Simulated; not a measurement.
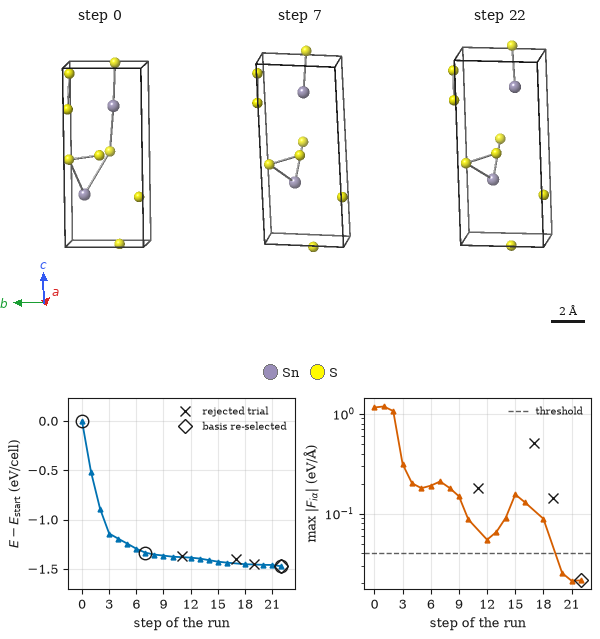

Frames of a relaxation of solid SnS4 (a generated structure, set up in P1) (coarse preliminary run), marked on the history of the run. Style: ball-and-stick. Shown: the cell of the calculation, from a free direction.

Level of theory: DFT PBE, scalar-relativistic, plane waves, PAW.

Input
```yaml
crystal:
  lattice:
    - [4.8818066368, 0.0, 0.0]
    - [-0.0146865752, 4.886665638, 0.0]
    - [-1.8270033254, -0.071155416, 11.3184816268]
  atoms:
    - { symbol: Sn, position: [0.6300552064, 0.8028444648, 0.2699518372] }
    - { symbol: Sn, position: [0.861580022, 0.4384584108, 0.7561276077] }
    - { symbol: S, position: [0.9367640619, 0.4167026212, 0.9951607901] }
    - { symbol: S, position: [0.9016119944, 0.4945145535, 0.5010601475] }
    - { symbol: S, position: [0.3758469732, 0.9485115533, 0.955398767] }
    - { symbol: S, position: [0.3778254995, 0.9712234691, 0.4746818959] }
    - { symbol: S, position: [0.3465121069, 0.3382216782, 0.0045527569] }
    - { symbol: S, position: [0.2959537645, 0.5741677082, 0.5019885] }
    - { symbol: S, position: [0.1392132571, 0.0604642589, 0.2760107163] }
    - { symbol: S, position: [0.1346371143, 0.9548912821, 0.7650669813] }
basis:
  ecutwfc: 420
kpoints:
  mp_grid: { grid: [4, 4, 2] }
hamiltonian:
  xc: pbe
scf:
  occupations: { method: gaussian, width: 0.1 }
  lower_state_search: "off"
output:
  forces: true
  stress: true
  eigenvalues: true
relax:
  adjacent_minimum: "off"
  f_tol: 0.04
  max_steps: 70
  cell: { stress_tol: 0.4 }
```

Launched with:
```bash
dft run input.yaml --threads 1 --pin off --max-ram 2560MiB --backend cpu --events-out ev --progress --plain --runs-dir out
```

### Describe the path.

After 18 accepted moves (22 points after the start) the energy has fallen by 1.472 eV per cell of the calculation. Largest force component: 1.2 eV/Å at the start, 0.021 eV/Å at the end. Pressure: 0.59 GPa at the start and 0.06 GPa at the end. The line search rejected the trial steps at points 11, 17, 19 of the run, counted from 0. At 1 point the geometry stayed and the basis and grid were re-selected for the new cell (energy shift of 12.7 meV per cell of the calculation at most each time). The largest move relative to the cell is that of Sn1, 1.09 Å roughly along [3 −3 1]. Largest moves by element: Sn 1.09 Å, S 0.69 Å. Cell: a 4.882 → 5.285 Å (+8.3 %), b 4.887 → 5.167 Å (+5.7 %), c 11.465 → 11.697 Å (+2.0 %), α 90.3° → 87.6°, β 99.2° → 92.0°, γ 90.2° → 90.9°. Volume +18.1 %. Some distances before and after: Sn2–S5 4.281 → 2.903 Å, Sn2–S10 2.844 → 3.940 Å, Sn1–S9 2.721 → 3.752 Å, Sn2–S4 2.976 → 3.691 Å. Near contacts open, among them: Sn2–S10 (2.84 → 3.94 Å). Among the angles between lasting bonds that change: Sn1–S6–S9 60.1° → 96.0°, S4–S8–S6 114.0° → 102.8°, Sn1–S6–S8 88.6° → 80.1°. The space group stays P1 (No. 1). Cost: 7.9 min on 1 thread of Arm Neoverse V2 (shared host), peak memory 0.54 GiB. Energy changes below include the shifts from bases selected anew. From step 0 to 7: Sn1 moves most (1.16 Å), volume +12.3 %, energy −1.335 eV per cell of the calculation. From step 7 to 22: Sn2 moves most (0.66 Å), volume +5.1 %, energy −0.137 eV per cell of the calculation.

Limits of the set-up: without a dispersion correction the spacing of layers or molecules that only dispersion holds together is unreliable.
